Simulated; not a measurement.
**Cd4Te3Se: geometry relaxation (part 2 of 2)**

Cd4Te3Se (8 atoms in the cell); DFT PBE, scalar-relativistic, plane waves, PAW, no spin polarisation; cutoff 420 eV, 8×6×6 k-mesh, Gaussian smearing of 0.02 eV. The structure was made by a generator, so it may or may not be a known phase.

Geometry of the input (Å; fractional positions):
```
4.6097  0.0000  0.0000
0.0000  4.6089  6.5060
0.0000  -4.6089  6.5060
Cd 0.0000  0.4852  0.0062
Cd 0.0000  0.0062  0.4852
Cd 0.5000  0.0086  0.0086
Cd 0.5000  0.4997  0.4997
Te 0.0000  0.6263  0.6263
Te 0.5000  0.6263  0.1235
Te 0.5000  0.1235  0.6263
Se 0.0000  0.1241  0.1241
```

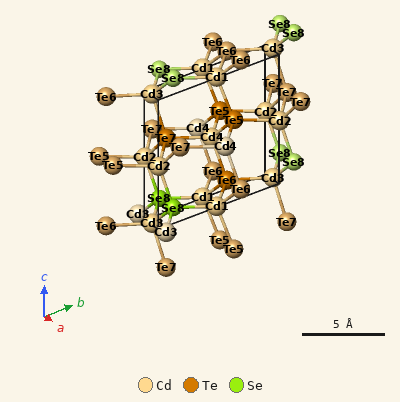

**Figure 1.** The geometry at step 2 of the log (ball-and-stick view of the cell of the calculation, seen slightly off an axis; neighbours outside the cell are drawn fainter; atoms are numbered from 1 in the order of the input).

### Output, continued
```
--- Per-component energies (eV) ---
  E_band       = -3358.840026
  E_kinetic    = 2676.241534
  E_local      = -23240.827035  (includes V_loc(G=0)·N_el)
  E_nonlocal   = -1392.177432
  E_hartree    = 11488.318208
  E_xc         = -1181.797765
  E_vxc        = -1294.035494  (∫ρ·V_xc dr)
  E_paw        = -32233.184177  (= ΣΔE_a)
  E_vpaw       = -3084.676874  (= ΣTr[D̂ρ^β])
  E_aug_tail   = -0.001065  (compensation charges beyond the density's cutoff)
  E_ewald      = -15547.292559
  E_smearing   = -0.000000  (= −TS)
  E_closure    = -0.000000  (closes the sum)
  Σ components = -59430.720291   (vs F -59430.720291, Δ=0.00e0)
--- Forces (eV/Å), atoms counted from 1 ---
  atom   1  Cd     0.00000000    -0.00027762    -0.00014285
  atom   2  Cd     0.00000000     0.00027762    -0.00014285
  atom   3  Cd     0.00000000     0.00000000    -0.00268057
  atom   4  Cd     0.00000000     0.00000000     0.00194997
  atom   5  Te     0.00000000    -0.00000000     0.00049597
  atom   6  Te     0.00000000     0.00264935     0.00045669
  atom   7  Te     0.00000000    -0.00264935     0.00045669
  atom   8  Se     0.00000000    -0.00000000    -0.00039339
  max |Σ_I F_I| component: 3.30e-7 eV/Å
--- Stress (GPa, compression-positive) ---
       -0.008624       0.000000       0.000000
        0.000000      -0.003570       0.000000
        0.000000       0.000000       0.012174
  P = ⅓ Tr σ = -0.0000 GPa (-0.000 kbar)
--- Band table (eV; the first three rows and the last of 65) ---
  k-point 0: bands = ["-95.3121", "-95.2450", "-95.2450", "-95.1849", "-56.3872", "-56.3786", "-56.3650", "-56.3149", "-56.3149", "-56.3132", "-56.3132", "-56.2978", "-56.2977", "-56.2488", "-56.2475", "-56.2453", "-40.2634", "-40.2601", "-40.2580", "-40.2522", "-40.2496", "-29.1708", "-29.1706", "-29.1683", "-29.1683", "-29.1619", "-29.1616", "-29.1554", "-29.1552", "-29.1498", "-29.1497", "-29.1162", "-29.1097", "-29.1077", "-29.1029", "-29.0962", "-5.5962", "-4.0494", "-3.7992", "-3.7018", "-1.3978", "-1.3891", "-1.3873", "-1.3174", "-1.3149", "-1.3062", "-1.3036", "-1.2403", "-1.2242", "-1.2113", "-1.1807", "-1.1678", "-1.1243", "-1.1219", "-1.1215", "-1.0911", "-1.0698", "-0.8968", "-0.8257", "-0.7053", "2.5162", "2.5934", "2.6938", "4.8897", "4.9437", "5.7811", "5.8553", "5.9540", "6.1310", "6.6701", "6.7017", "6.7261", "7.0605", "8.4769", "8.7071", "9.5138", "9.5243", "11.5828", "11.5839", "11.5924", "12.0718", "12.1322", "12.1443", "12.1839", "13.4672", "13.8024", "14.4339"]
  k-point 1: bands = ["-95.3121", "-95.2450", "-95.2450", "-95.1849", "-56.3872", "-56.3786", "-56.3650", "-56.3149", "-56.3149", "-56.3132", "-56.3132", "-56.2978", "-56.2977", "-56.2488", "-56.2475", "-56.2453", "-40.2634", "-40.2601", "-40.2580", "-40.2522", "-40.2496", "-29.1708", "-29.1706", "-29.1683", "-29.1683", "-29.1619", "-29.1616", "-29.1554", "-29.1552", "-29.1498", "-29.1497", "-29.1162", "-29.1097", "-29.1077", "-29.1029", "-29.0962", "-5.5944", "-4.0349", "-3.8080", "-3.7091", "-1.3941", "-1.3859", "-1.3723", "-1.3163", "-1.3138", "-1.3033", "-1.3002", "-1.2451", "-1.2232", "-1.2155", "-1.1821", "-1.1678", "-1.1267", "-1.1264", "-1.1213", "-1.0930", "-1.0709", "-0.9294", "-0.8459", "-0.7190", "2.5987", "2.7196", "2.8000", "4.8427", "4.9363", "5.5905", "5.7611", "5.9355", "6.0104", "6.1171", "6.6437", "6.6730", "7.6328", "8.6119", "8.9500", "9.5631", "9.7978", "11.4990", "11.6731", "11.6756", "11.9021", "12.1239", "12.1545", "12.3280", "13.3337", "13.7215", "14.7049"]
  k-point 2: bands = ["-95.3121", "-95.2450", "-95.2450", "-95.1849", "-56.3872", "-56.3786", "-56.3650", "-56.3149", "-56.3149", "-56.3132", "-56.3132", "-56.2978", "-56.2977", "-56.2488", "-56.2475", "-56.2453", "-40.2634", "-40.2601", "-40.2580", "-40.2522", "-40.2496", "-29.1707", "-29.1707", "-29.1683", "-29.1683", "-29.1618", "-29.1617", "-29.1554", "-29.1552", "-29.1498", "-29.1497", "-29.1162", "-29.1097", "-29.1077", "-29.1029", "-29.0962", "-5.5907", "-3.9983", "-3.8350", "-3.7217", "-1.3859", "-1.3797", "-1.3378", "-1.3155", "-1.3112", "-1.2919", "-1.2795", "-1.2595", "-1.2266", "-1.2174", "-1.1848", "-1.1663", "-1.1380", "-1.1305", "-1.1217", "-1.0963", "-1.0731", "-1.0501", "-0.8492", "-0.7408", "2.7388", "2.8580", "3.3127", "4.6659", "4.9402", "5.0546", "5.2493", "5.6640", "6.0068", "6.1428", "6.5353", "6.5479", "8.1396", "8.7457", "9.4847", "9.6926", "10.4618", "11.4669", "11.6093", "11.8828", "11.8865", "12.1541", "12.1744", "12.7638", "12.8160", "13.2686", "13.7653"]
  k-point 64: bands = ["-95.3121", "-95.2450", "-95.2450", "-95.1849", "-56.3872", "-56.3786", "-56.3651", "-56.3150", "-56.3149", "-56.3132", "-56.3132", "-56.2978", "-56.2977", "-56.2488", "-56.2475", "-56.2453", "-40.2634", "-40.2601", "-40.2580", "-40.2522", "-40.2496", "-29.1707", "-29.1705", "-29.1685", "-29.1685", "-29.1619", "-29.1615", "-29.1550", "-29.1548", "-29.1499", "-29.1498", "-29.1159", "-29.1097", "-29.1078", "-29.1031", "-29.0959", "-5.5035", "-3.8004", "-3.7110", "-3.6876", "-1.3433", "-1.3362", "-1.3280", "-1.3134", "-1.2417", "-1.2366", "-1.2198", "-1.2172", "-1.2144", "-1.2110", "-1.1583", "-1.1330", "-1.1307", "-1.1279", "-1.0842", "-1.0685", "-0.9241", "-0.8236", "-0.7108", "-0.7026", "2.5034", "2.6103", "2.6660", "2.6817", "4.8430", "4.9324", "4.9639", "5.0651", "5.8256", "5.9931", "5.9996", "6.1250", "8.3203", "8.6819", "9.4539", "9.5175", "9.5530", "9.5531", "12.0652", "12.1288", "12.1325", "12.1900", "13.3194", "13.8113", "14.8764", "14.9683", "15.2305"]
--- Relaxed structure (1 steps of the walk, 1 accepted, 1 SCFs on fresh bases) ---
  F+E_penalty+E_count = -59430.72029078 eV   max|allowed force component| = 2.681e-3 eV/Å   (the final SCF, on the basis selected at the relaxed cell)
  cell:  # Å, volume = 276.4454 Å³
    - [4.6096682, 0.0, 0.0]
    - [0.0, 4.6088592, 6.5060322]
    - [0.0, -4.6088592, 6.5060322]
  atoms:
    - { symbol: Cd, position: [0.0, 0.48524199999999984, 0.006185000000000079] }
    - { symbol: Cd, position: [0.0, 0.006185000000000079, 0.48524199999999984] }
    - { symbol: Cd, position: [0.49999999999999994, 0.008633999999999998, 0.008633999999999998] }
    - { symbol: Cd, position: [0.49999999999999994, 0.4997029999999999, 0.4997029999999999] }
    - { symbol: Te, position: [0.0, 0.6263109999999998, 0.6263109999999998] }
    - { symbol: Te, position: [0.49999999999999994, 0.6262839999999998, 0.12353699999999995] }
    - { symbol: Te, position: [0.49999999999999994, 0.12353699999999995, 0.6262839999999998] }
    - { symbol: Se, position: [0.0, 0.12410499999999998, 0.12410499999999998] }
```

### Trajectory as extended XYZ (Å, eV, eV/Å), 2 frames, from step=1 to step=2
```
8
Lattice="4.6097 0.0000 0.0000 0.0000 4.6089 6.5060 0.0000 -4.6089 6.5060" Properties=species:S:1:pos:R:3:forces:R:3 step=1 energy=-59430.72029 pressure_GPa=-0.00
Cd    0.0000    2.2079    3.1972    0.0000  -0.0002  -0.0001
Cd    0.0000   -2.2079    3.1972    0.0000   0.0002  -0.0001
Cd    2.3048    0.0000    0.1123    0.0000   0.0000  -0.0027
Cd    2.3048    0.0000    6.5022    0.0000   0.0000   0.0020
Te    0.0000    0.0000    8.1496    0.0000   0.0000   0.0005
Te    2.3048    2.3171    4.8784    0.0000   0.0026   0.0005
Te    2.3048   -2.3171    4.8784    0.0000  -0.0026   0.0005
Se    0.0000    0.0000    1.6149    0.0000   0.0000  -0.0003
8
Lattice="4.6097 0.0000 0.0000 0.0000 4.6089 6.5060 0.0000 -4.6089 6.5060" Properties=species:S:1:pos:R:3:forces:R:3 step=2 energy=-59430.72029 pressure_GPa=-0.00
Cd    0.0000    2.2079    3.1972    0.0000  -0.0003  -0.0001
Cd    0.0000   -2.2079    3.1972    0.0000   0.0003  -0.0001
Cd    2.3048    0.0000    0.1123    0.0000   0.0000  -0.0027
Cd    2.3048    0.0000    6.5022    0.0000   0.0000   0.0019
Te    0.0000    0.0000    8.1496    0.0000   0.0000   0.0005
Te    2.3048    2.3171    4.8784    0.0000   0.0026   0.0005
Te    2.3048   -2.3171    4.8784    0.0000  -0.0026   0.0005
Se    0.0000    0.0000    1.6149    0.0000   0.0000  -0.0004
```

### Results in brief

```json
{"quantity": "outcome", "value": "converged"}
{"quantity": "space group (tolerance 0.01 Å)", "value": "Amm2 (38)"}
{"quantity": "electrons treated", "value": "144"}
{"quantity": "free energy", "value": "−59430.7203 eV"}
{"quantity": "Fermi energy", "value": "6.893 eV"}
{"quantity": "gap on the k-point mesh", "value": "0.33 eV"}
{"quantity": "pressure", "value": "0.00 GPa"}
{"quantity": "final volume", "value": "276.45 Å³"}
{"quantity": "largest force (length of the vector) at the end", "value": "0.003 eV/Å"}
{"quantity": "final cell", "value": "a = 4.610 Å, b = 7.973 Å, c = 7.973 Å, α = 70.63°, β = 90.00°, γ = 90.00°"}
{"quantity": "hardware", "value": "4 threads of AMD EPYC (Zen 5), 192 GiB of memory available, shared host"}
{"quantity": "wall time", "value": "37 s (CPU time 2.4 min)"}
{"quantity": "peak memory", "value": "1.5 GiB"}
```
